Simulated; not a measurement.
# Fe$_{2}$S$_{3}$: what the fields show

```yaml
crystal:
  lattice:
    - [3.28914, 0.00000, 0.00000]
    - [-1.64457, 2.84848, 0.00000]
    - [0.00000, 0.00000, 17.78152]
  atoms:
    - { symbol: Fe, position: [0.33333, 0.66667, 0.32800] }
    - { symbol: Fe, position: [0.66667, 0.33333, 0.82800] }
    - { symbol: Fe, position: [0.66667, 0.33333, 0.67200] }
    - { symbol: Fe, position: [0.33333, 0.66667, 0.17200] }
    - { symbol: S, position: [0.33333, 0.66667, 0.60546] }
    - { symbol: S, position: [0.66667, 0.33333, 0.10546] }
    - { symbol: S, position: [0.66667, 0.33333, 0.39454] }
    - { symbol: S, position: [0.33333, 0.66667, 0.89454] }
    - { symbol: S, position: [0.00000, 0.00000, 0.25000] }
    - { symbol: S, position: [0.00000, 0.00000, 0.75000] }
```

Space group P6₃/mmc; a cell that goes back to a database of computed crystals (as listed there, or changed since), not necessarily the ambient phase; a generated structure, not necessarily the stable one; spin-polarised.

Theory: DFT PBE, scalar-relativistic, plane waves, PAW.

Core electrons are frozen (PAW), and the valence fields are smoothed inside the atomic spheres.

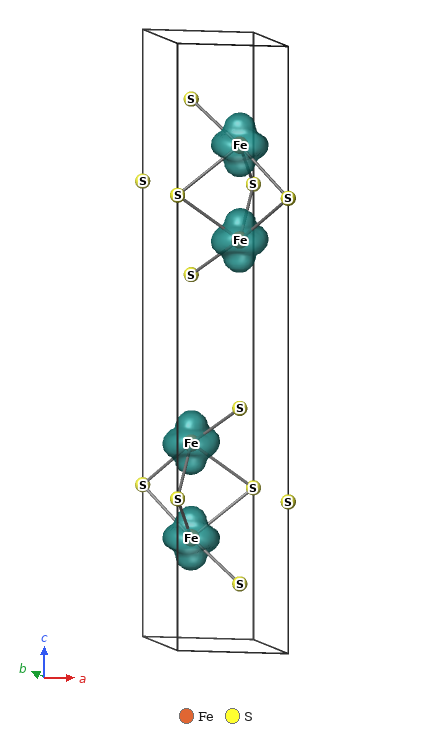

Figure 1. Isosurfaces of the spin density (up minus down) at +0.1 (teal) and −0.1 e/Å³ (pink), seen slightly off an axis. Sticks mark near contacts.

> Describe the spin distribution.

The largest spin moments sit on Fe: +0.9 μB (×4) in one cell of 10 atoms, with smaller moments on S (up to +0.05 μB): parallel moments (a ferromagnetic arrangement) in this solution. The cell of the calculation (10 atoms) carries 4.0 μB of net spin moment. Only one sign reaches the isovalue.

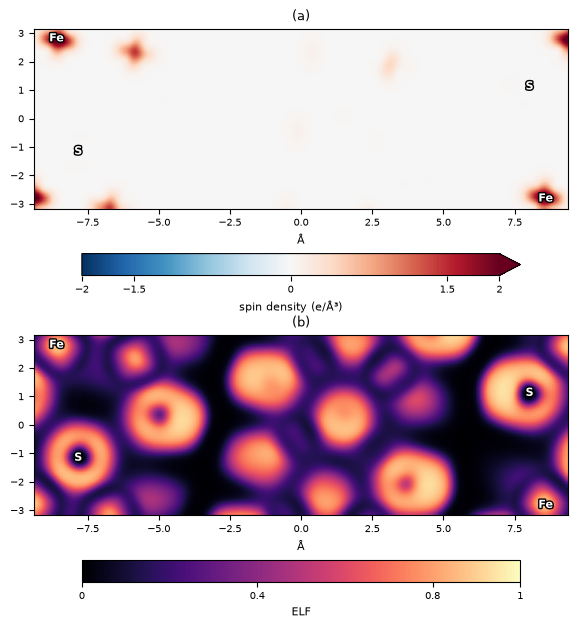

Figure 2. (a) spin density (up minus down); (b) ELF on the (111) plane of the conventional cell.

> Describe what can be read from this map.

Atoms in the plane: Fe and S.
Atoms just off the plane (Fe, 0.3 Å away and S, 0.4 Å away) can leave unmarked features too.
The features right at Fe lie inside the PAW spheres, where the map follows smoothed inner orbitals and isn't to be read closely.

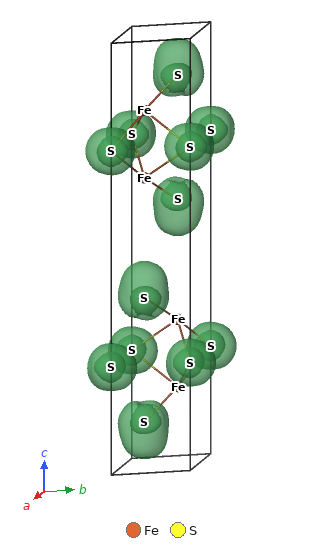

Figure 3. Isosurface of the electron localisation function at 0.75 (green), seen slightly off an axis. Only the valence region is drawn (cores and ρ < 0.01 e/Å³ removed). Sticks mark near contacts.

> Identify the bonds, lone pairs and shells in this picture.

The surface consists of six regions wrapped around S (the valence shell of each), counted in one cell of 10 atoms. Any copies at cell faces, edges or corners count once. Profiles from the grid: Fe–S (2.24 Å): the ELF peaks at about 0.85 in the valence shell of S, 0.8 Å from its nucleus, and is about 0.55 at the midpoint. Fe–S (2.35 Å): the ELF peaks at about 0.85 in the valence shell of S, 0.8 Å from its nucleus, and is about 0.45 at the midpoint.

> Does the calculation give a band gap?

It has no gap at the Fermi level in this calculation; for some compounds with open d or f shells that is a failure of the functional, or of the magnetic order tried, and not a property.

Cost: the PBE cell relaxation behind this (10 atoms in its input) took 8.5 min of wall time on one thread of Arm Neoverse V1, with a peak memory of 0.83 GiB. Command: `dft run input.yaml --threads 1 --pin off --max-ram 2560MiB --backend cpu --events-out ev --progress --plain --runs-dir out`. The host was shared with other jobs. The program was a development build.
